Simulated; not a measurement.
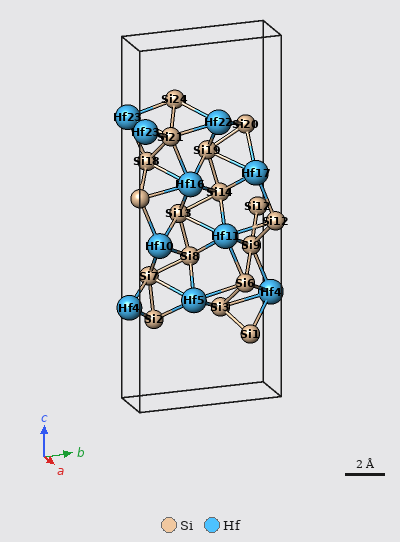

Figure 1. The structure as given in the input (ball-and-stick view of the cell of the calculation, with the vacuum cut short, seen slightly off an axis; atoms are numbered from 1 in the order of the input). An atom can appear more than once, as a periodic image.

Single-point calculation of HfSi$_{2}$

The run: single-point calculation of HfSi$_{2}$ (slab, 24 atoms in the cell). Method and program: DFT PBE, spin-orbit coupling, plane waves, PAW.

The run did not end well. It belongs to a series of runs on one base structure; here: bands of the relaxed slab with spin-orbit coupling. Figures and captions count atoms from 1; the log counts them from 0 in places.

Output
```
scf.n_extra_bands = 108 over 272 filled bands (N_el = 272.0): the run solves 380 bands
Engine: dft, aarch64-unknown-linux-gnu
Pseudopotentials: kind: paw_fr
Pseudopotential: Si, paw_fr, valence charge 4, recommended cutoff 420 eV (normal), Si.paw#standard-fr
Pseudopotential: Hf, paw_fr, valence charge 26, recommended cutoff 420 eV (normal), Hf.paw#standard-fr
Functional definition: PBE
  parameter kappa = 0.804
  parameter beta = 0.06672455060314922
  exchange = pbe_x(kappa = kappa, mu = beta*pi^2/3)
  correlation = pbe_c(beta = beta)
non-collinear run that drives no moment, with spin-orbit: no starting moment large enough to seed its density (crystal.atoms[].spin), no starting occupations that ask for one, no magnetisation constraint and no magnetic field, so the semilocal B_xc is pinned to zero
Crystal: 24 atoms, lattice volume = 833.450 Å³
Basis set: ecut = 420 eV, 16237 PW (Γ), exchange–correlation on 50×120×384 points (8 copies of the dense FFT grid, shifted against one another)
Bands: 380, of which v1, the nominal top of the filled ones, is band 272 counted from 1 (271 counted from 0)
Symmetry: 1 space group operations + 1 with time reversal
Space group: P1 (ITA 1), of the structure as read, at distance tolerance 9.4e-5 Å
k-points: 26 of 50 (time reversal used)
Projection manifold: j_resolved (fully-relativistic pseudo-atomic orbitals)
Non-local potential: Si, projectors of the file, l = 0: 2, l = 1: 4, l = 2: 4
Non-local potential: Hf, projectors of the file, l = 0: 3, l = 1: 4, l = 2: 4, l = 3: 6
PAW form: soft (Blöchl's): semilocal exchange-correlation on the pseudo side does not see the compensation charge
PAW one-centre angular grid: Si, 110 points (default); XC on 64 Gauss nodes
PAW one-centre angular grid: Hf, 590 points (default); XC on 64 Gauss nodes
Initial density: superposition of atomic densities (neutral atoms: chi_scale 0, normalization atom)
Initial wavefunctions: pseudopotential atomic-orbital guess
Functional: x = pbe(κ = 0.804, μ = 0.2195149727645171), c = pbe(β = 0.06672455060314922)
SCF iter   1: F=—  HF=-136104.984606 eV  |F-HF|=—  |Δ(HF+E_count)|=         —  Δρ=2.82e-2  dr2=3.64e1  dr2_m=0.00e0 (ungated)  ethr=3.10e-3  |M|=0.00e0 ∫|m|=0.00e0 μB  |m|>n=0.0e0 m-floor=0.0e0 τ_xc=0.0e0  β_m=1.00  p=0.000 e·Å  D=8.21e-9 V/Å  ΔV_dip=-0.00 eV  dr2_dipole=8.64e-1  V_vac-E_F(+/−)=6.76/6.76 eV  ⟨swp⟩=8.2  Hψ=48056  notcnv=0  defer=1171
efield: sawtooth ramp at fractional position 0.9821 (placed from the atoms, in the widest stretch of the axis that holds none; the zero of the levels goes with the place), width 0.0400; the density the first Hamiltonian is built on has a dipole p = 0.000 e·Å; the dipole correction subtracts the counter field D = 8.21e-9 V/Å, which shifts the + side's vacuum level by -0.00 eV against the − side's; the planar-averaged density in the ramp window peaks in size at 3.0e-8 e/Å³
preconditioner: auto → LDOS  [metal: Δε(μ)=0.028 eV  Ē_g=11.689 eV  σ=0.100 eV  W_gap=0.16  n_scr=174 (ndim 8)  ℏωp=18.6 eV  f_vac=0.460  D(μ)=8.62/eV (n_scr^D=30)  β→1.0]
spin=Noncollinear: LDOS preconditioning applied to the charge; magnetization (m_x, m_y, m_z) channels mix plain (no charge-response kernel on spin).
SCF iter   2: F=—  HF=-136101.419513 eV  |F-HF|=—  |Δ(HF+E_count)|=    3.57e0  Δρ=1.72e-2  dr2=7.68e0  dr2_m=0.00e0 (ungated)  ethr=3.10e-3  |M|=0.00e0 ∫|m|=0.00e0 μB  |m|>n=0.0e0 m-floor=0.0e0 τ_xc=0.0e0  β_m=0.85  p=0.041 e·Å  D=8.80e-3 V/Å  ΔV_dip=-0.24 eV  dr2_dipole=3.80e-1  V_vac-E_F(+/−)=3.69/3.93 eV  ⟨swp⟩=4.1  Hψ=18281  notcnv=0  defer=2484
SCF iter   3: F=—  HF=-136100.343936 eV  |F-HF|=—  |Δ(HF+E_count)|=    1.08e0  Δρ=6.59e-3  dr2=1.40e0  dr2_m=0.00e0 (ungated)  ethr=2.83e-3  |M|=0.00e0 ∫|m|=0.00e0 μB  |m|>n=0.0e0 m-floor=0.0e0 τ_xc=0.0e0  β_m=0.70  p=0.041 e·Å  D=8.83e-3 V/Å  ΔV_dip=-0.24 eV  dr2_dipole=3.83e-1  V_vac-E_F(+/−)=4.48/4.72 eV  ⟨swp⟩=3.1  Hψ=16267  notcnv=0  defer=2478
SCF iter   4: F=—  HF=-136099.981751 eV  |F-HF|=—  |Δ(HF+E_count)|=   3.62e-1  Δρ=1.92e-3  dr2=1.85e-1  dr2_m=0.00e0 (ungated)  ethr=5.14e-4  |M|=0.00e0 ∫|m|=0.00e0 μB  |m|>n=0.0e0 m-floor=0.0e0 τ_xc=0.0e0  β_m=0.72  p=0.071 e·Å  D=1.54e-2 V/Å  ΔV_dip=-0.43 eV  dr2_dipole=6.59e-2  V_vac-E_F(+/−)=4.21/4.64 eV  ⟨swp⟩=2.3  Hψ=16034  notcnv=0  defer=2498
SCF iter   5: F=—  HF=-136099.978665 eV  |F-HF|=—  |Δ(HF+E_count)|=   3.09e-3  Δρ=1.14e-3  dr2=1.80e-2  dr2_m=0.00e0 (ungated)  ethr=6.81e-5  |M|=0.00e0 ∫|m|=0.00e0 μB  |m|>n=0.0e0 m-floor=0.0e0 τ_xc=0.0e0  β_m=0.58  p=0.086 e·Å  D=1.87e-2 V/Å  ΔV_dip=-0.52 eV  dr2_dipole=3.10e-3  V_vac-E_F(+/−)=4.01/4.52 eV  ⟨swp⟩=2.2  Hψ=13625  notcnv=0  defer=2498
SCF iter   6: F=—  HF=-136099.969093 eV  |F-HF|=—  |Δ(HF+E_count)|=   9.57e-3  Δρ=2.78e-4  dr2=9.33e-4  dr2_m=0.00e0 (ungated)  ethr=6.63e-6  |M|=0.00e0 ∫|m|=0.00e0 μB  |m|>n=0.0e0 m-floor=0.0e0 τ_xc=0.0e0  β_m=0.58  p=0.092 e·Å  D=1.99e-2 V/Å  ΔV_dip=-0.55 eV  dr2_dipole=2.70e-5  V_vac-E_F(+/−)=3.97/4.52 eV  ⟨swp⟩=2.9  Hψ=18197  notcnv=0  defer=2498
SCF iter   7: F=—  HF=-136099.969305 eV  |F-HF|=—  |Δ(HF+E_count)|=   2.12e-4  Δρ=1.26e-4  dr2=2.28e-4  dr2_m=0.00e0 (ungated)  ethr=3.43e-7  |M|=0.00e0 ∫|m|=0.00e0 μB  |m|>n=0.0e0 m-floor=0.0e0 τ_xc=0.0e0  β_m=0.69  p=0.092 e·Å  D=1.99e-2 V/Å  ΔV_dip=-0.55 eV  dr2_dipole=4.20e-5  V_vac-E_F(+/−)=3.97/4.52 eV  ⟨swp⟩=2.3  Hψ=14312  notcnv=0  defer=2498
SCF iter   8: F=—  HF=-136099.969436 eV  |F-HF|=—  |Δ(HF+E_count)|=   1.31e-4  Δρ=3.44e-5  dr2=2.20e-5  dr2_m=0.00e0 (ungated)  ethr=8.38e-8  |M|=0.00e0 ∫|m|=0.00e0 μB  |m|>n=0.0e0 m-floor=0.0e0 τ_xc=0.0e0  β_m=0.65  p=0.092 e·Å  D=2.00e-2 V/Å  ΔV_dip=-0.56 eV  dr2_dipole=3.42e-6  V_vac-E_F(+/−)=3.96/4.52 eV  ⟨swp⟩=2.8  Hψ=14179  notcnv=0  defer=2498
SCF iter   9: F=—  HF=-136099.969231 eV  |F-HF|=—  |Δ(HF+E_count)|=   2.06e-4  Δρ=1.57e-5  dr2=4.35e-6  dr2_m=0.00e0 (ungated)  ethr=8.08e-9  |M|=0.00e0 ∫|m|=0.00e0 μB  |m|>n=0.0e0 m-floor=0.0e0 τ_xc=0.0e0  β_m=0.66  p=0.092 e·Å  D=2.01e-2 V/Å  ΔV_dip=-0.56 eV  dr2_dipole=1.38e-6  V_vac-E_F(+/−)=3.96/4.52 eV  ⟨swp⟩=2.0  Hψ=17006  notcnv=0  defer=2498
SCF iter  10: F=—  HF=-136099.969233 eV  |F-HF|=—  |Δ(HF+E_count)|=   2.65e-6  Δρ=6.71e-6  dr2=4.96e-7  dr2_m=0.00e0 (ungated)  ethr=1.60e-9  |M|=0.00e0 ∫|m|=0.00e0 μB  |m|>n=0.0e0 m-floor=0.0e0 τ_xc=0.0e0  β_m=0.62  p=0.093 e·Å  D=2.01e-2 V/Å  ΔV_dip=-0.56 eV  dr2_dipole=5.13e-9  V_vac-E_F(+/−)=3.96/4.52 eV  ⟨swp⟩=3.0  Hψ=17192  notcnv=0  defer=2498
```

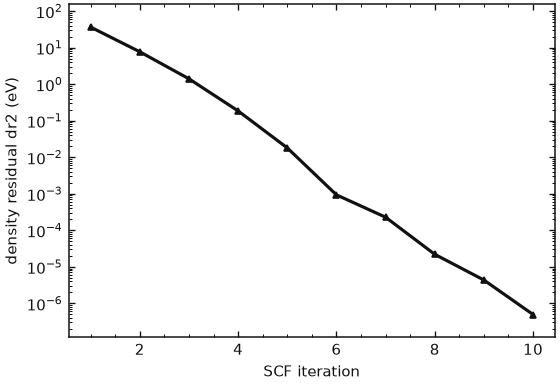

Figure 2. Convergence of the self-consistent field: density residual dr2 against the SCF iteration. The run ended after 10 iterations.

This output came from the following input.

Input
```yaml
crystal:
  lattice:
    - [3.6826381087, 0.0, 0.0]
    - [-1.8413190543, 8.1625312873, 0.0]
    - [0.0, 0.0, 27.7265484176]
  atoms:
    - { symbol: Si, position: [0.8979229094, 0.7957391013, 0.2778905096] }
    - { symbol: Si, position: [0.1070696884, 0.2140978576, 0.3015750005] }
    - { symbol: Si, position: [0.3283624579, 0.6566068597, 0.3185513523] }
    - { symbol: Hf, position: [0.4958719314, 0.9917002977, 0.3422522639] }
    - { symbol: Hf, position: [0.7103467071, 0.4205551656, 0.3493409561] }
    - { symbol: Si, position: [0.8814427046, 0.7628530645, 0.3773891898] }
    - { symbol: Si, position: [0.0909475619, 0.1818329573, 0.3865386517] }
    - { symbol: Si, position: [0.2265838225, 0.4531129131, 0.420496171] }
    - { symbol: Si, position: [0.4313102015, 0.8625949216, 0.4348164412] }
    - { symbol: Hf, position: [0.5965744468, 0.1931263746, 0.4585892558] }
    - { symbol: Hf, position: [0.8154050237, 0.6307344955, 0.4704101951] }
    - { symbol: Si, position: [0.9815167518, 0.9630316879, 0.4946065652] }
    - { symbol: Si, position: [0.1899101266, 0.3798423977, 0.5043444743] }
    - { symbol: Si, position: [0.3260375044, 0.6520937228, 0.5411230976] }
    - { symbol: Si, position: [0.5308823897, 0.0618009545, 0.5524822622] }
    - { symbol: Hf, position: [0.6986895591, 0.3974536079, 0.5746679825] }
    - { symbol: Hf, position: [0.9162820017, 0.8326238765, 0.5900221003] }
    - { symbol: Si, position: [0.0837245269, 0.1674237717, 0.6088133559] }
    - { symbol: Si, position: [0.2844363993, 0.568996322, 0.6244438512] }
    - { symbol: Si, position: [0.4120412053, 0.8242124975, 0.6704679869] }
    - { symbol: Si, position: [0.6329779176, 0.2660024685, 0.6693806913] }
    - { symbol: Hf, position: [0.7922974269, 0.5847524189, 0.6920407173] }
    - { symbol: Hf, position: [0.0196028166, 0.0393619985, 0.6967182068] }
    - { symbol: Si, position: [0.1764144868, 0.3527514035, 0.7262616111] }
basis:
  ecutwfc: 420
kpoints:
  mp_grid: { grid: [10, 5, 1] }
  band_path:
    path: [[0.5, 0, 0], [0, 0, 0], [0, 0.5, 0], [0.5, 0.5, 0], [0, 0, 0]]
    npoints: 12
hamiltonian:
  xc: pbe
scf:
  occupations: { method: gaussian, width: 0.1 }
  n_extra_bands: 108
output:
  forces: true
  eigenvalues: true
  populations: true
  fatbands: true
  write_density: true
  write_potential: true
  elf: true
  volumetric_format: npy
magnetization:
  noncollinear: true
  spin_orbit: true
efield:
  axis: 3
  dipole_correction: true
  ramp_width: 0.04
```

Run as:
```bash
dft run input.yaml --threads 8 --pin off --max-ram 15360MiB --backend cpu --events-out ev --progress --plain --runs-dir out
```

What the run reported

```tsv
quantity	value
outcome	stopped at the time limit
hardware	8 threads of Arm Neoverse V1, 24 GiB of memory available, shared host
wall time	26 min (CPU time 3.4 h)
peak memory	13 GiB
```

The run was cut off by its time limit, so the output is incomplete.
